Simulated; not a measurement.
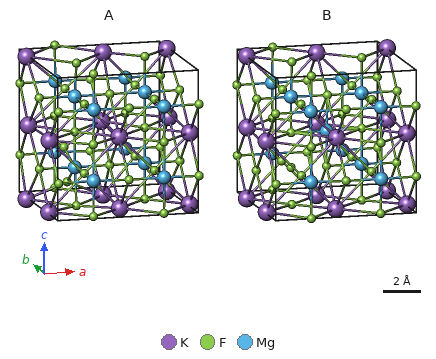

Two geometries of a defect cell of composition K₈F₂₅Mg₈, drawn at one scale. One is the start of a relaxation, the other its converged end. A ball-and-stick model of the cell of the calculation (origin shifted), seen slightly off an axis.

These are results of DFT, PBEsol, PAW, plane waves, not measurements. Settings: plane-wave cutoff 420 eV; k-point mesh 1 × 1 × 1; mesh shifted by (0.25, 0.25, 0.25); collinear spin; atoms relaxed in a fixed cell; force threshold 0.03 eV/Å; at most 80 steps.

Which one is relaxed?

Structure A is the relaxed one. The largest move is that of a Mg atom, 2.72 Å along [−1 0 −1]. Largest moves by element: Mg 2.72 Å, F 1.85 Å, K 0.25 Å. The cell doesn't change. Near-neighbour distances that change, for instance: F–Mg 4.470 → 1.997 Å, F–Mg 1.995 → 4.461 Å, F–Mg 4.458 → 2.107 Å, K–Mg 2.041 → 3.566 Å. New near contacts form: F–K (3.45 → 2.43 Å), F–K (3.48 → 2.42 Å), F–Mg (2.79 → 1.97 Å), F–Mg (3.45 → 2.35 Å). Near contacts open: F–Mg (2.00 → 4.46 Å), F–Mg (2.01 → 4.46 Å). Bond angles that change, for instance: Mg–F–Mg 89.4° → 178.1°, Mg–F–Mg 90.6° → 178.6°, K–F–Mg 136.1° → 89.1°. Over 19 geometry steps the energy falls by 12.786 eV per cell of the calculation. Largest force component: 6.1 eV/Å at the start, 0.012 eV/Å at the end.

Limits of the set-up: the periodic images lie only 8.0 Å apart, so the values are limited by the cell's size.

Time and hardware: the PBEsol relaxation behind this (41 atoms in its input) took 58 s on 8 threads of Intel Xeon 6975P-C. Command: `dft run in.yaml --threads 8 --pin off --max-ram 13300MiB --runs-dir r --events-out ev --progress --plain`. The host was shared with other jobs. The program was a development build.
